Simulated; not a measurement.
System: NaI, space group P6_3/mmc (No. 194) (cell built by us, not taken from a database).

Input file:
```
crystal:
  lattice:
    - [5.4164419447, 0.0, 0.0]
    - [-2.7082209723, 4.6907763222, 0.0]
    - [0.0, 0.0, 6.4622147437]
  atoms:
    - { symbol: Na, position: [0.3333333333, 0.6666666667, 0.25] }
    - { symbol: Na, position: [0.6666666667, 0.3333333333, 0.75] }
    - { symbol: I, position: [0.6666666667, 0.3333333333, 0.25] }
    - { symbol: I, position: [0.3333333333, 0.6666666667, 0.75] }
kpoints:
  mp_grid: { grid: [6, 6, 4] }
hamiltonian:
  xc: pbe
scf:
  occupations: { method: fixed }
dielectric: {}
```

Calculation: Born effective charges by linear response at the zone centre, in units of the proton charge, Cartesian axes of the given cell; DFT, PBE, plane waves, PAW. Level: PBE, no spin polarisation.

periodic directions 3; potentials PAW; wave cutoff 420 eV; k mesh 6×6×4.

Predict the mean Born effective charge of each atom. The cases: Na 1; Na 2; I 1; I 2.

All are equal in size, 1.10 e, and the charges add up to 0.00 e. Na 1, Na 2, I 1 and I 2 are equally anisotropic; for Na 1: its diagonal components run from 1.04 to 1.23 e.

```tsv
atom	mean Born effective charge (e)	Born charge xx (e)	Born charge zz (e)
Na 1	1.10	1.037	1.23
Na 2	1.10	1.037	1.23
I 1	-1.10	-1.037	-1.23
I 2	-1.10	-1.037	-1.23
```

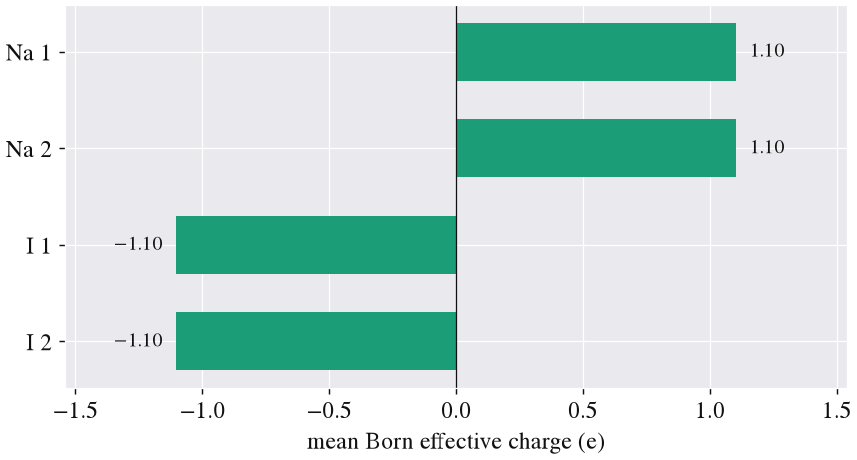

Time and hardware: the run behind this (4 atoms in its input) took 1.9 min of wall time on 2 threads (processor not recorded). The program was a development build.
